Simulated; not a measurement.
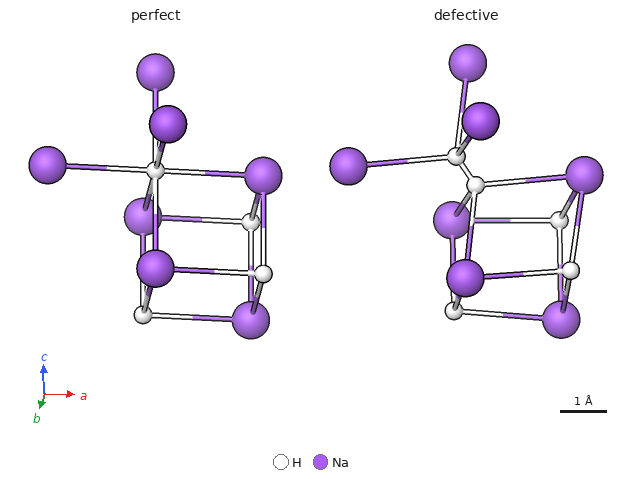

Left: perfect NaH. Right: the same region with one point defect, after relaxing the atoms in a supercell of 64 sites. The picture is a ball-and-stick view of the atoms within 3.3 Å of one point, seen from a free direction.

Theory: DFT, PBEsol, PAW, plane waves. Settings: plane-wave cutoff 420 eV; k-point mesh 1 × 1 × 1; mesh shifted by (0.25, 0.25, 0.25); no spin polarisation. Fermi-Dirac smearing of 0.01 eV. A uniform background neutralises the charged cell. The axes drawn are those of the host's conventional cell.

Q: What kind of defect was made?

A: An extra hydrogen atom is put between the host's atoms (an interstitial).

The charge state of the cell is +1.

Q: How does the lattice respond?

A: The H atom starts at a place that has, in the undisturbed host, about 4 H at 2.07 to 2.08 Å, 4 Na at 2.07 to 2.08 Å around it and ends with 1 H at 0.77 Å. Of the host's atoms, a hydrogen atom moves furthest from its site, by 0.39 Å. The H atom itself moves about 1.66 Å from where it was put, the exact value depending on how a shift of the host is counted.

Limits of the set-up: the cell is charged, on a uniform background, and energies carry no finite-size correction.

The PBEsol relaxation behind this (65 atoms in its input) took 11 s of wall time on one NVIDIA GB300 GPU, with 8 threads of Arm Neoverse V2. Command: `dft run in.yaml --threads 8 --pin off --max-ram 118750MiB --runs-dir r --events-out ev --progress --plain --backend cuda --devices 0,`. The machine was shared, so the time is rough. The program was a development build.
